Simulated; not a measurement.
Consider GeF₂.

The calculation's input:

```
crystal:
  lattice:
    - [4.0389989273, 0.0, 0.0]
    - [0.0, 4.0389989273, 0.0]
    - [0.0, 0.0, 2.6873200444]
  atoms:
    - { symbol: Ge, position: [0.5, 0.5, 0.5] }
    - { symbol: F, position: [0.0, 0.5, 0.5] }
    - { symbol: F, position: [0.5, 0.0, 0.5] }
basis:
  ecutwfc: 420
kpoints:
  mp_grid: { grid: [12, 12, 18] }
hamiltonian:
  xc: pbe
scf:
  occupations: { method: gaussian, width: 0.1 }
output:
  forces: true
  stress: true
  eigenvalues: true
  write_density: true
  write_potential: true
  elf: true
  volumetric_format: npy
relax:
  adjacent_minimum: "off"
  f_tol: 0.01
  max_steps: 80
  cell: { stress_tol: 0.05 }
```

Run with:

```sh
dft run input.yaml --threads 1 --pin off --max-ram 2560MiB --backend cpu --events-out ev --progress --plain --runs-dir out
```

Below, planes, directions and counts refer to the conventional cell (a = 4.04 Å, b = 4.04 Å, c = 2.68 Å, α = 90.00°, β = 90.00°, γ = 90.00°).

Space group P4/mmm; a structure generated by program, which may or may not match a known phase.

The calculation used DFT PBE, scalar-relativistic, plane waves, PAW.

Question: What can the converged valence pseudo-density and electron localisation function tell about the bonding?

Answer: Ge–F (2.02 Å): ρ is about 0.49 e/Å³ halfway; the ELF peaks at about 0.75 in the valence shell of F, 0.6 Å from its nucleus, and is about 0.25 at the midpoint; no localised pair shows between them.

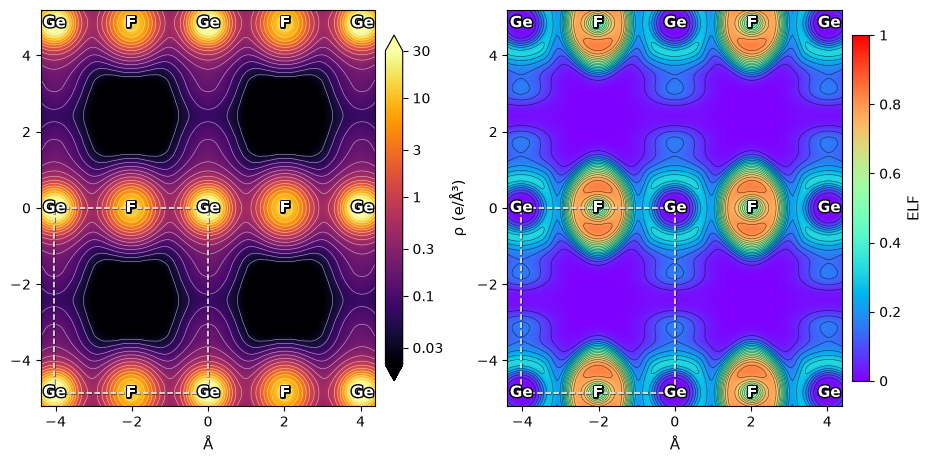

Computed valence pseudo-density and electron localisation function on the (101) plane of the conventional cell, in this order. 

Core electrons are frozen (PAW), and the valence fields are smoothed inside the atomic spheres.

A run of the PBE cell relaxation behind this (3 atoms in its input) took 48 s on one thread of Intel Xeon Platinum 8259CL (Skylake/Cascade Lake), with a peak memory of 0.51 GiB. The host was shared, and the program was a development build.
